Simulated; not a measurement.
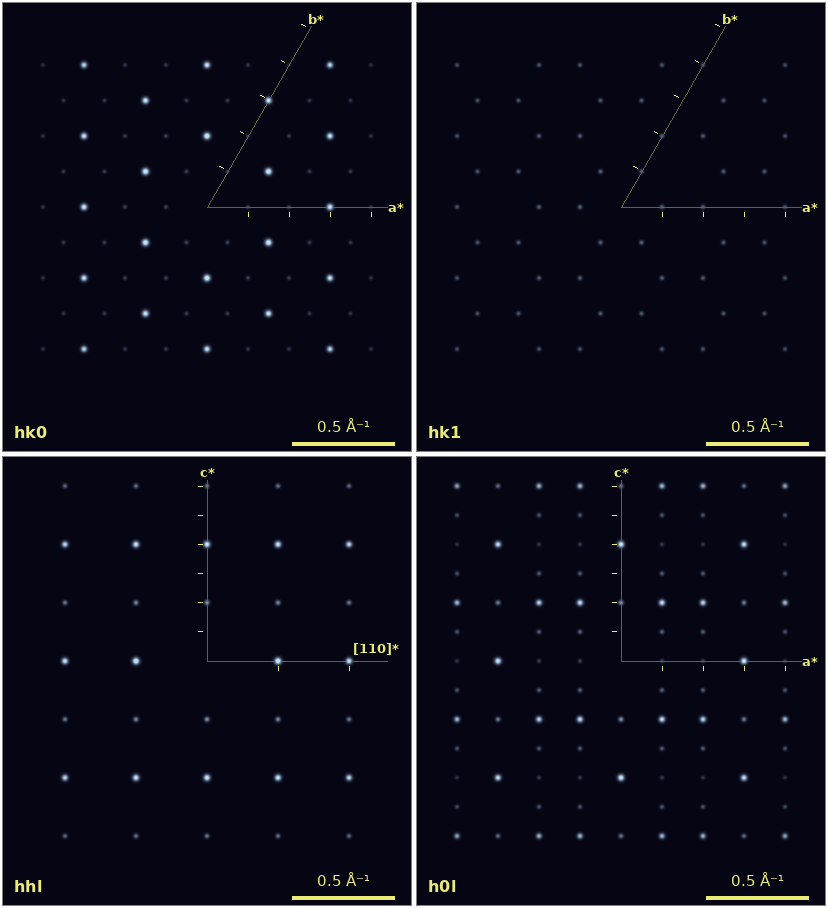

Four undistorted layers of reciprocal space, calculated for a single crystal (X-rays, kinematic |F|², B = 0.5 Å²). Tick marks count the reciprocal lattice steps of the conventional cell along each axis.

The compound is BaBiAu. Structure: coordinates from a relaxation with DFT, PAW plane waves, r2scan; the starting structure was generated, so it need not be a known form of this composition.

Q: Read the reciprocal cell and give the direct cell.

A: a* = 0.202, b* = 0.202, c* = 0.144 Å⁻¹, γ* = 60°; the cell is hexagonal with a = 5.71 Å, c = 6.95 Å (hexagonal axes).

Q: List the systematic absences.

A: Reflections are present only under these conditions. hkl: no condition; hk0: no condition; h0l: no condition; hhl: l = 2n; 00l: l = 2n. The lattice is primitive (P). Further gaps, such as 0 3 1, 3 0 1, 3 0 3, come from atoms on special positions, not from the group's general conditions.

Q: Which space groups fit?

A: The intensities have Laue symmetry 6/mmm (the hk0 layer shows 6mm, hk1 shows 6mm). With these conditions the candidates are P6_3mc (No. 186), P-62c (No. 190), P6_3/mmc (No. 194). Diffraction geometry alone does not choose among them; the structure has P6_3/mmc.

Run time: the run behind this (6 atoms in its input) took 2.7 min of wall time on 2 threads of Arm Neoverse V1. Launch command: `dft run input.yaml --threads 2 --pin off --max-ram 3584MiB --backend cpu --events-out ev --progress --plain --runs-dir out`. The host was shared, so the time is rough. The program was a development build.
